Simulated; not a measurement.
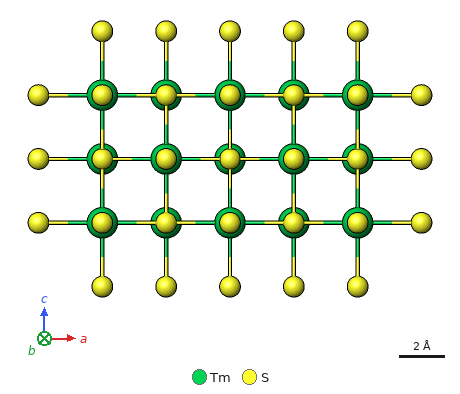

Starting structure of crystalline TmS (a generated structure, set up in Fm-3m) (coarse preliminary run). The picture is a ball-and-stick view of the conventional cell (4 times the calculation's cell), repeated 2 × 1 × 1 with one cell outlined, seen along the b axis. Lengths and directions refer to the drawn axes.

These are results of DFT PBE, scalar-relativistic, plane waves, PAW; 4f electrons in the core of a trivalent norm-conserving potential, not measurements.

Input file:
```yaml
crystal:
  lattice:
    - [0.0, 2.88851401, 2.88851401]
    - [2.88851401, 0.0, 2.88851401]
    - [2.88851401, 2.88851401, 0.0]
  atoms:
    - { symbol: Tm, position: [0.0, 0.0, 0.0] }
    - { symbol: S, position: [0.5, 0.5, 0.5] }
basis:
  ecutwfc: 690
kpoints:
  mp_grid: { grid: [6, 6, 6] }
hamiltonian:
  xc: pbe
  pseudopotentials:
    kind: paw
    paw: { Tm: "pseudopotentials/pbe/nc/lanthanide_3plus/Tm.nc.paw" }
scf:
  occupations: { method: gaussian, width: 0.1 }
  lower_state_search: "off"
output:
  forces: true
  stress: true
  eigenvalues: true
relax:
  adjacent_minimum: "off"
  f_tol: 0.04
  max_steps: 70
  cell: { stress_tol: 0.4 }
```

Command:
```bash
dft run input.yaml --threads 1 --pin off --max-ram 2560MiB --backend cpu --events-out ev --progress --plain --runs-dir out
```

Question: Predict the outcome.

Answer: The atoms keep their places relative to the cell (all moves are under 0.005 Å). Cell: a = b = c 5.777 → 5.427 Å (−6.1 %). Volume −17.1 %. Some distances before and after: Tm1–S2 2.889 → 2.714 Å. The space group stays Fm-3m (No. 225). After 3 accepted moves (4 points after the start) the energy has fallen by 194 meV per atom. All forces vanish by symmetry, so only the cell relaxes. Pressure: −12.45 GPa at the start and −0.32 GPa at the end. At 1 point the geometry stayed and the basis and grid were re-selected for the new cell (energy shift of 2.5 meV per atom at most each time).

Final geometry:

```xyz
2
Lattice="0.0000 2.7136 2.7136 2.7136 0.0000 2.7136 2.7136 2.7136 0.0000" Properties=species:S:1:pos:R:3 pbc="T T T"
Tm    0.0000    0.0000    0.0000
S     2.7136    2.7136    2.7136
```

After the run, drawn alike:

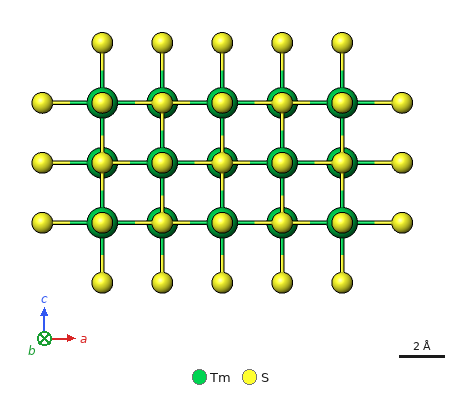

The PBE cell relaxation behind this (2 atoms in its input) took 7.5 s (wall time) on one thread of Arm Neoverse V1, with a peak memory of 0.3 GiB. The host was shared, so the time is rough. The program was a development build.
